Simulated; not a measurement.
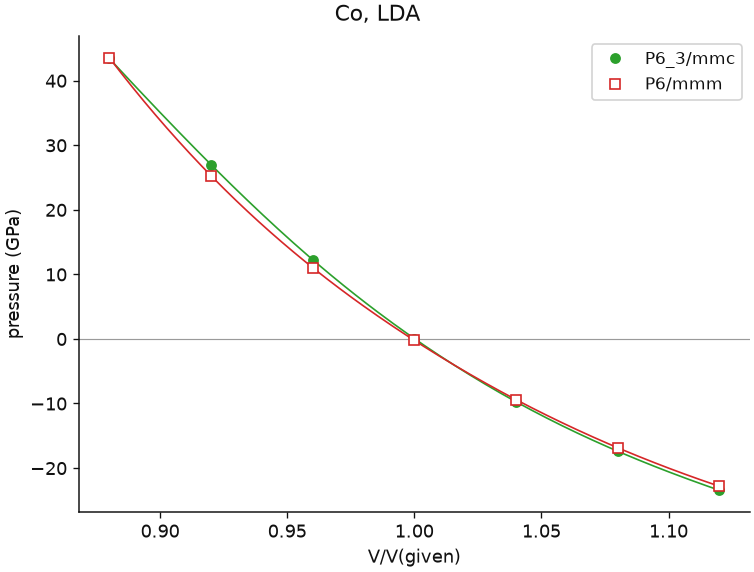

Plotted: pressure against V/V(given), with one curve for each structure, for Co.

Calculation: plane-wave DFT, scalar-relativistic PAW made under PBE with cores redone for the functional, no dispersion; the given relaxed cell is scaled uniformly, energy at zero smearing counts from the unscaled cell, pressure at the given Fermi-Dirac smearing is positive in compression. Level: LDA, spin-polarised.

| setting | value |
| --- | --- |
| wave cutoff | 420 eV |
| smearing width | 0.05 eV |

Settings that differ: P6_3/mmc: k mesh 24×24×13; P6/mmm: k mesh 11×11×15; V(given) differs: P6_3/mmc 10.01 Å³/atom, P6/mmm 10.20 Å³/atom.

The numbers behind the figure:

P6_3/mmc:
```
V/V(given)  pressure (GPa)
      0.88           43.44
      0.92           27.00
      0.96           12.27
      1.00            0.05
      1.04           -9.74
      1.08          -17.40
      1.12          -23.45
```

P6/mmm:
```
V/V(given)  pressure (GPa)
      0.88           43.56
      0.92           25.29
      0.96           11.04
      1.00           -0.23
      1.04           -9.41
      1.08          -16.86
      1.12          -22.83
```

Keep in mind: search for a lower magnetic state is off (P6/mmm).

Cost: 14 timed runs behind this (inputs of 2 to 3 atoms) needed 13 to 19 s of wall time each (median 14 s), on 2 to 4 threads (processor not recorded). The program was a development build.
